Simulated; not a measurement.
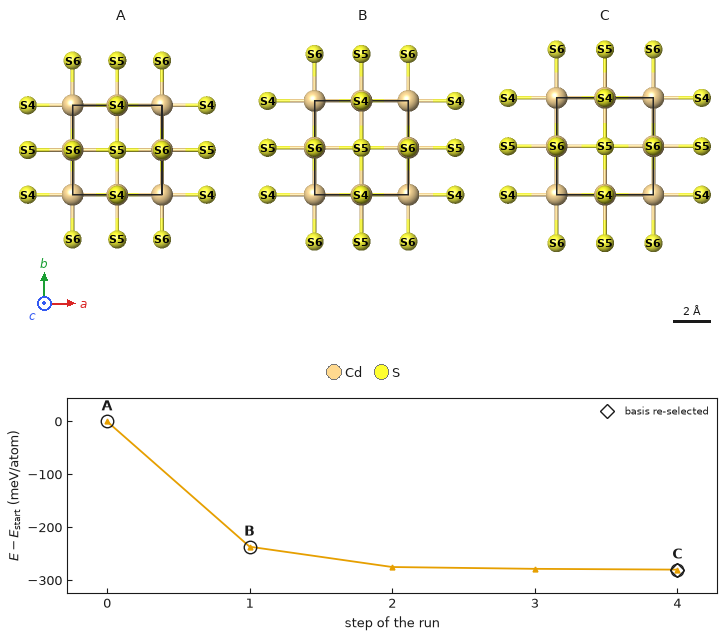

Frames of a relaxation of crystalline CdS (a generated structure, set up in Pm-3m) (coarse preliminary run), marked on the history of the run. A ball-and-stick model of the cell of the calculation, seen along the c axis.

The calculation used DFT PBE, scalar-relativistic, plane waves, PAW.

The input:
```yaml
crystal:
  lattice:
    - [4.8554, 0.0, 0.0]
    - [0.0, 4.8554, 0.0]
    - [0.0, 0.0, 4.8554]
  atoms:
    - { symbol: Cd, position: [0.0, 0.5, 0.0] }
    - { symbol: Cd, position: [0.0, 0.0, 0.5] }
    - { symbol: Cd, position: [0.5, 0.0, 0.0] }
    - { symbol: S, position: [0.5, 0.0, 0.5] }
    - { symbol: S, position: [0.5, 0.5, 0.0] }
    - { symbol: S, position: [0.0, 0.5, 0.5] }
basis:
  ecutwfc: 420
kpoints:
  mp_grid: { grid: [4, 4, 4] }
hamiltonian:
  xc: pbe
scf:
  occupations: { method: gaussian, width: 0.1 }
  lower_state_search: "off"
output:
  forces: true
  stress: true
  eigenvalues: true
relax:
  adjacent_minimum: "off"
  f_tol: 0.04
  max_steps: 70
  cell: { stress_tol: 0.4 }
```

Launched with:
```bash
dft run input.yaml --threads 1 --pin off --max-ram 2048MiB --backend cpu --events-out ev --progress --plain --runs-dir out
```

**What happens along the run?**

The atoms keep their places relative to the cell (all moves are under 0.005 Å). The drawn cell changes as follows: a = b = c 4.855 → 5.258 Å (+8.3 %); the volume changes by +27.0 %. Some distances before and after: Cd1–S5 2.428 → 2.629 Å. The space group stays Pm-3m (No. 221). The energy falls by 280 meV per atom in 3 accepted moves (4 points after the start). All forces vanish by symmetry, so only the cell relaxes. The pressure goes from 21.23 to 0.32 GPa. The SCF was repeated once at an unchanged geometry on a basis and grid sized afresh for the cell, which shifted the energy by 1.5 meV per atom at most. The run took 9.5 s on 1 thread of Intel(R) Xeon(R) Gold 6455B (Sapphire Rapids), with other jobs on the host, peak memory 0.42 GiB. Energy changes below include the shifts from bases selected anew. From step 0 to 1: volume +15.5 %, energy −237 meV per atom. From step 1 to 4: volume +10.0 %, energy −43.3 meV per atom.
